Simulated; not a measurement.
Consider ScTaN$_{2}$.

The calculation's input:

```
crystal:
  lattice:
    - [3.0735837203, 0.0, 0.0]
    - [-1.5367918602, 2.6618015825, 0.0]
    - [0.0, 0.0, 5.5348215156]
  atoms:
    - { symbol: Sc, position: [0.0, 0.0, 0.0] }
    - { symbol: Ta, position: [0.0, 0.0, 0.5] }
    - { symbol: "N", position: [0.3333333333, 0.6666666667, 0.7444212901] }
    - { symbol: "N", position: [0.6666666667, 0.3333333333, 0.2555787099] }
basis:
  ecutwfc: 420
kpoints:
  mp_grid: { grid: [18, 18, 8] }
hamiltonian:
  xc: pbe
scf:
  occupations: { method: gaussian, width: 0.1 }
output:
  forces: true
  stress: true
  eigenvalues: true
  write_density: true
  write_potential: true
  elf: true
  volumetric_format: npy
relax:
  adjacent_minimum: "off"
  f_tol: 0.01
  max_steps: 80
  cell: { stress_tol: 0.05 }
```

Command:

```sh
dft run input.yaml --threads 1 --pin off --max-ram 2560MiB --backend cpu --events-out ev --progress --plain --runs-dir out
```

Below, planes, directions and counts refer to the conventional cell (a = 3.08 Å, b = 3.08 Å, c = 5.53 Å, α = 90.00°, β = 90.00°, γ = 120.00°).

The fields are those of the run's last geometry, not of the input's.

Space group P-3m1; a structure generated by program, which may or may not match a known phase.

The calculation used DFT PBE, scalar-relativistic, plane waves, PAW.

Predict the valence pseudo-density and electron localisation function between the atoms.

Ta–N (2.23 Å): ρ is about 0.54 e/Å³ halfway; the ELF peaks at about 0.80 in the valence shell of N, 0.7 Å from its nucleus, and is about 0.20 at the midpoint (no shared electron pair shows on this line).
Sc–N (2.27 Å): the density is about 0.38 e/Å³ at the midpoint; the ELF peaks at about 0.80 in the valence shell of N, 0.7 Å from its nucleus, and is about 0.15 at the midpoint; no shared electron pair shows on this line.

Does the calculation make it a metal, or give it a gap?

It has no gap at the Fermi level in this calculation; for some compounds with open d or f shells that is a failure of the functional, or of the magnetic order tried, and not a property.

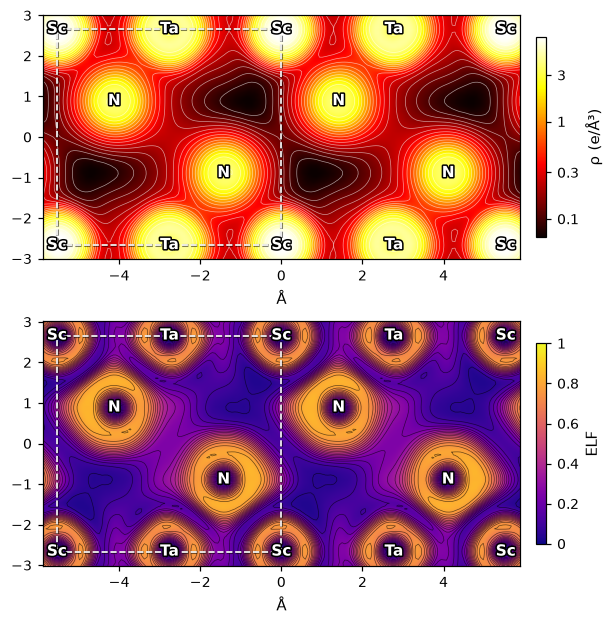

Computed valence pseudo-density and electron localisation function on the (110) plane of the conventional cell, in this order. 

Core electrons are frozen (PAW), and the valence fields are smoothed inside the atomic spheres.

Cost: the PBE cell relaxation behind this (4 atoms in its input) took 76 s of wall time on one thread of Arm Neoverse V2, with a peak memory of 0.52 GiB. The host was shared with other jobs. The program was a development build.
